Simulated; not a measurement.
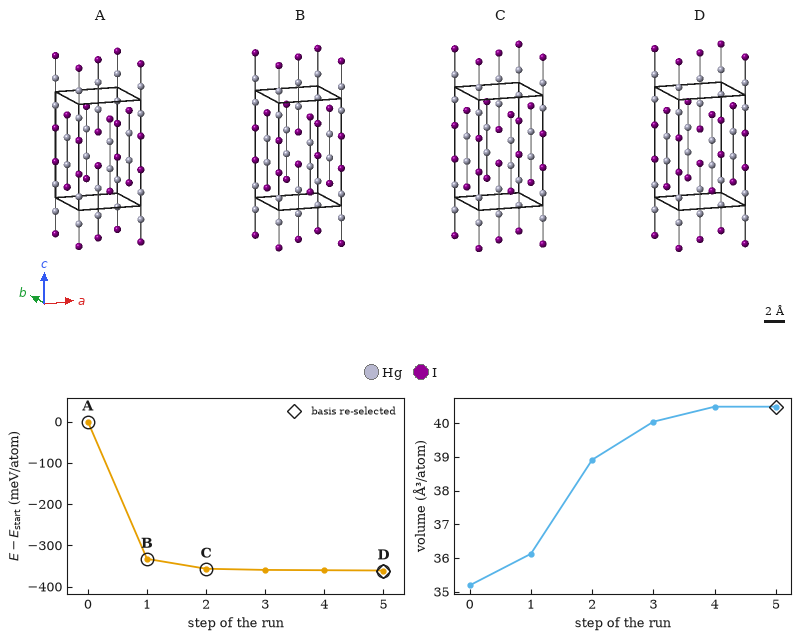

Frames of a relaxation of solid HgI (a generated structure, set up in Fmmm) (coarse preliminary run), marked on the history of the run. Style: ball-and-stick. Shown: the conventional cell (4 times the calculation's cell), slightly off an axis. Lengths and directions refer to the drawn axes.

Theory: DFT PBE, scalar-relativistic, plane waves, PAW. Set-up: plane-wave cutoff 420 eV; k-point mesh 4 × 4 × 4; occupations gaussian; smearing width 0.1 eV; no spin polarisation; cell and atoms relaxed; force threshold 0.04 eV/Å; at most 70 steps.

**What happens along the run?**

The largest moves relative to the cell, 0.19 Å, are those of Hg atoms. By element the largest moves are Hg 0.19 Å, I 0.05 Å. The drawn cell changes as follows: a 6.914 → 7.402 Å (+7.1 %), b 7.187 → 7.406 Å (+3.1 %), c 11.331 → 11.817 Å (+4.3 %); the volume changes by +15.1 %. Some distances before and after: Hg–I 2.408 → 2.751 Å, Hg–Hg 2.910 → 2.649 Å. The space group (tolerance 0.01 Å) goes from Fmmm (No. 69) to I4/mmm (No. 139). The energy falls by 361 meV per atom in 4 accepted moves (5 points after the start). The largest force component goes from 5.4 to 0.0056 eV/Å. The pressure goes from 8.40 to 0.00 GPa. The SCF was repeated once at an unchanged geometry on a basis and grid sized afresh for the cell, which shifted the energy by 0.7 meV per atom at most. Cost: 77 s on 1 thread of Intel(R) Xeon(R) Processor @ 2.50GHz (Skylake/Cascade Lake), on a shared host, peak memory 0.5 GiB. Energy changes below include the shifts from bases selected anew. From step 0 to 1: Hg atoms move most (0.20 Å), volume +2.7 %, energy −333 meV per atom. From step 1 to 2: I atoms move most (0.04 Å), volume +7.7 %, energy −24.0 meV per atom. From step 2 to 5: I atoms move most (0.03 Å), volume +4.0 %, energy −4.3 meV per atom.
